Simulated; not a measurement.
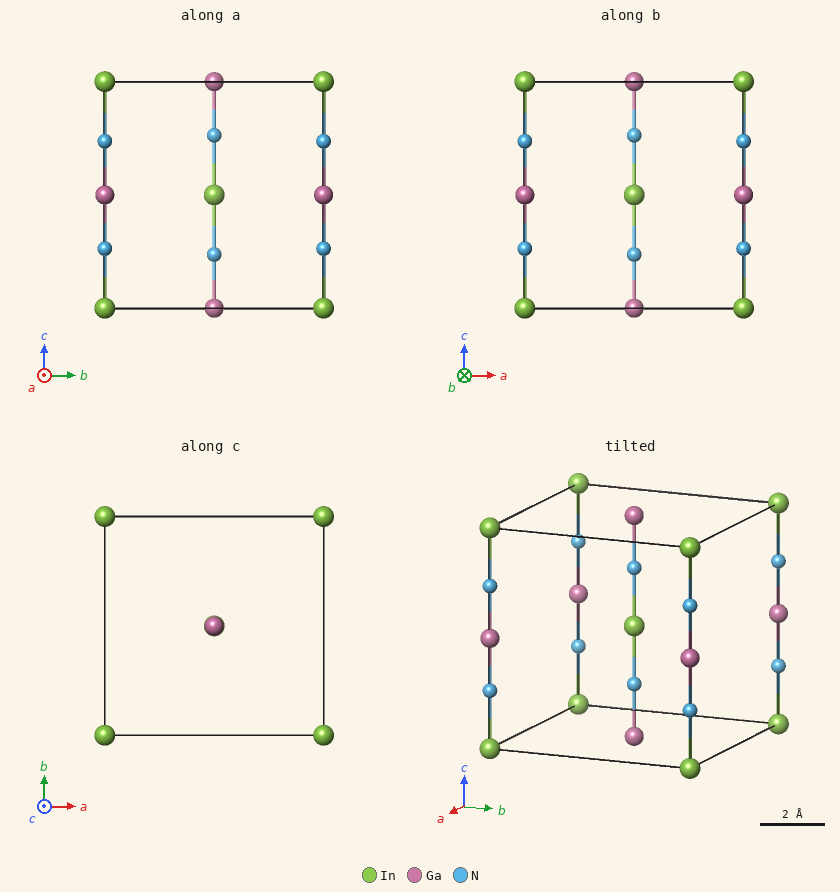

Ball-and-stick drawing of the structure, looking along the a axis, along the b axis, along the c axis and slightly off an axis. The frame is the conventional unit cell; atoms at its boundary are shown with their periodic copies.

Lattice parameters: a = 6.9158 Å, b = 6.9158 Å, c = 7.1627 Å, α = 90.000°, β = 90.000°, γ = 90.000°.

Reconstruct the structure as a CIF in P1 with every atom of the cell, with free fractional coordinates to two decimals.

```cif
data_structure
_symmetry_space_group_name_H-M 'P 1'
_symmetry_Int_Tables_number 1
_cell_length_a 6.9158
_cell_length_b 6.9158
_cell_length_c 7.1627
_cell_angle_alpha 90.000
_cell_angle_beta 90.000
_cell_angle_gamma 90.000
_cell_volume 342.58
loop_
_atom_site_label
_atom_site_type_symbol
_atom_site_fract_x
_atom_site_fract_y
_atom_site_fract_z
_atom_site_occupancy
In1 In 0.00 0.00 0.00 1
Ga1 Ga 0.00 0.00 0.50 1
N1 N 0.00 0.00 0.74 1
N2 N 0.00 0.00 0.26 1
In2 In 0.50 0.50 0.50 1
Ga2 Ga 0.50 0.50 0.00 1
N3 N 0.50 0.50 0.24 1
N4 N 0.50 0.50 0.76 1
```

The starting point was a random cell made by a generator, so it need not be a real form of the compound. The structure drawn was relaxed with the program, DFT PBE, scalar-relativistic, plane waves, PAW.

Run time: the PBE cell relaxation behind this (4 atoms in its input) took 22 s (wall time) on one thread of Arm Neoverse V2, with a peak memory of 0.53 GiB. The command was `dft run input.yaml --threads 1 --pin off --max-ram 2560MiB --backend cpu --events-out ev --progress --plain --runs-dir out`. The host was shared with other jobs. The program was a development build.
